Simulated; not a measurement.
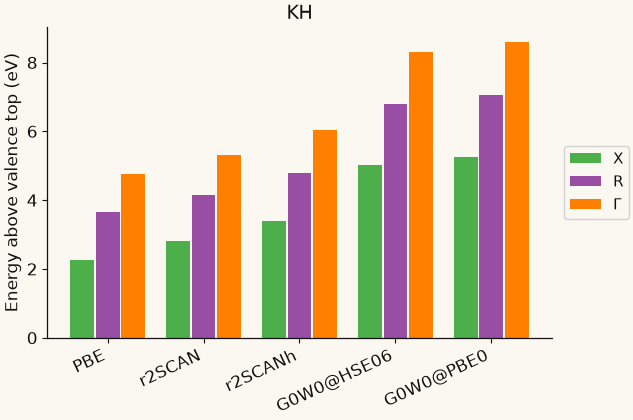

Lowest conduction level at each named k point, counted from the valence-band top at R, by several methods on one cell of CsCl-type KH, space group Pm-3m (No. 221), 2 atoms in the cell, relaxed with r2SCAN; cubic a = 3.364 Å. All runs are without spin-orbit coupling and carry no moments.

### How do the methods rank at X?

From low to high: PBE 2.25, r2SCAN 2.81, r2SCANh 3.38, G0W0@HSE06 5.02, G0W0@PBE0 5.26 eV.

### Do the methods agree on which of these conduction levels is lowest?

Yes: all put it at X.

| method | program | X (eV) | R (eV) | Γ (eV) |
| --- | --- | --- | --- | --- |
| PBE | unnamed code | 2.25 | 3.65 | 4.75 |
| r2SCAN | unnamed code | 2.81 | 4.15 | 5.32 |
| r2SCANh | unnamed code | 3.38 | 4.78 | 6.03 |
| G0W0@HSE06 | unnamed code | 5.02 | 6.80 | 8.32 |
| G0W0@PBE0 | unnamed code | 5.26 | 7.05 | 8.60 |

Settings. PBE: built-in PAW set, 8×8×8 k mesh, 420 eV cutoff, Fermi-Dirac smearing of 0.02 eV. r2SCAN: built-in PAW set, 8×8×8 k mesh, 500 eV cutoff, fixed occupations. r2SCANh: built-in PAW set, 6×6×6 k mesh, 500 eV cutoff, fixed occupations. G0W0@HSE06: HSE06, built-in PAW set, 6×6×6 k mesh, 420 eV cutoff, fixed occupations, G0W0 with empty bands 208, screening cutoff 180 eV and frequency treatment contour deformation. G0W0@PBE0: PBE0, built-in PAW set, 6×6×6 k mesh, 420 eV cutoff, fixed occupations, G0W0 with empty bands 208, screening cutoff 180 eV and frequency treatment contour deformation.

These are five of the 13 methods that were run on this cell. The usual form of KH is rocksalt. r2SCAN, r2SCANh, G0W0@HSE06 and G0W0@PBE0: the PAW data sets were made with another functional. LDA, GGA and most meta-GGA functionals understate gaps. The GW values are at finite bands, cutoffs and mesh, short of the basis limit.

Cost: 5 timed runs behind this (inputs of 2 atoms) needed 1.6 to 69 s of wall time each (median 18 s), on 2 threads of AMD EPYC 7R13 (Zen 3) or Intel Xeon at 2.5 GHz (Skylake/Cascade Lake), plus one NVIDIA H100 GPU for 2 of the runs. For example: PBE band structure, 1.6 s on 2 threads; r2SCAN single point, 3.4 s on 2 threads; r2SCANh single point, 59 s on 2 threads. This isn't a like-for-like benchmark. The hosts were shared, so the times are rough. The program was a development build.
